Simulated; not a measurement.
Consider MgC2N2.

Input

```
crystal:
  lattice:
    - [6.2114823249, 0.0, 0.0]
    - [0.0, 6.2114823249, 0.0]
    - [0.0, 0.0, 6.2114823249]
  atoms:
    - { symbol: Mg, position: [0.0, 0.0, 0.0] }
    - { symbol: Mg, position: [0.5, 0.5, 0.5] }
    - { symbol: C, position: [0.2019809024, 0.2019809024, 0.2019809024] }
    - { symbol: C, position: [0.2019809024, 0.7980190976, 0.7980190976] }
    - { symbol: C, position: [0.7980190976, 0.2019809024, 0.7980190976] }
    - { symbol: C, position: [0.7980190976, 0.7980190976, 0.2019809024] }
    - { symbol: "N", position: [0.3102304487, 0.3102304487, 0.3102304487] }
    - { symbol: "N", position: [0.3102304487, 0.6897695513, 0.6897695513] }
    - { symbol: "N", position: [0.6897695513, 0.3102304487, 0.6897695513] }
    - { symbol: "N", position: [0.6897695513, 0.6897695513, 0.3102304487] }
basis:
  ecutwfc: 420
kpoints:
  mp_grid: { grid: [4, 4, 4] }
hamiltonian:
  xc: pbe
scf:
  occupations: { method: gaussian, width: 0.02 }
output:
  forces: true
  stress: true
  eigenvalues: true
  write_density: true
  write_potential: true
  elf: true
  volumetric_format: npy
relax:
  adjacent_minimum: "off"
  f_tol: 0.01
  max_steps: 80
  cell: { stress_tol: 0.05 }
```

Run with:

```sh
dft run input.yaml --threads 1 --pin off --max-ram 2560MiB --backend cpu --events-out ev --progress --plain --runs-dir out
```

Below, planes, directions and counts refer to the conventional cell (a = 6.23 Å, b = 6.23 Å, c = 6.23 Å, α = 90.00°, β = 90.00°, γ = 90.00°).

The fields are those of the run's last geometry, not of the input's.

Space group P-43m; a structure generated by program, which may or may not match a known phase.

All numbers below come from DFT PBE, scalar-relativistic, plane waves, PAW.

Question: What can the converged valence pseudo-density and electron localisation function tell about the bonding?

Answer: C–N (1.17 Å): the density is about 3.6 e/Å³ at the midpoint; the ELF peaks at about 0.85 between the atoms (inside overlapping PAW spheres, so only a guide) (a multiple bond).
Mg–N (2.05 Å): ρ is about 0.42 e/Å³ halfway; the ELF peaks at about 0.95 in the valence shell of N, 0.7 Å from its nucleus, and falls to about 0.10 next to Mg: an ionic contact with no shared pair.
Mg–C (2.18 Å): ρ is about 0.38 e/Å³ halfway; the ELF peaks at about 1 in the valence shell of C, 0.8 Å from its nucleus, and is about 0.75 at the midpoint.

Question: Does the calculation make it a metal, or give it a gap?

Answer: It is gapped, with a Kohn–Sham gap of 6.3 eV at the computed k-points (the band edges may lie off the mesh, which would make the gap smaller).

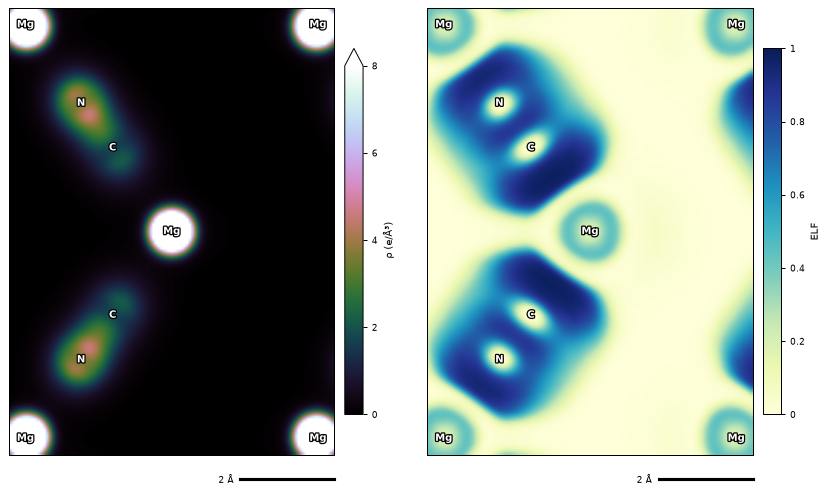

Computed valence pseudo-density and electron localisation function on the (110) plane of the conventional cell, in this order. 

In a PAW calculation such maps are meaningful between the atoms, not at the nuclei.

Cost: the PBE cell relaxation behind this (10 atoms in its input) took 60 s of wall time on one thread of Arm Neoverse N1, with a peak memory of 0.47 GiB. The host was shared, and the program was a development build.
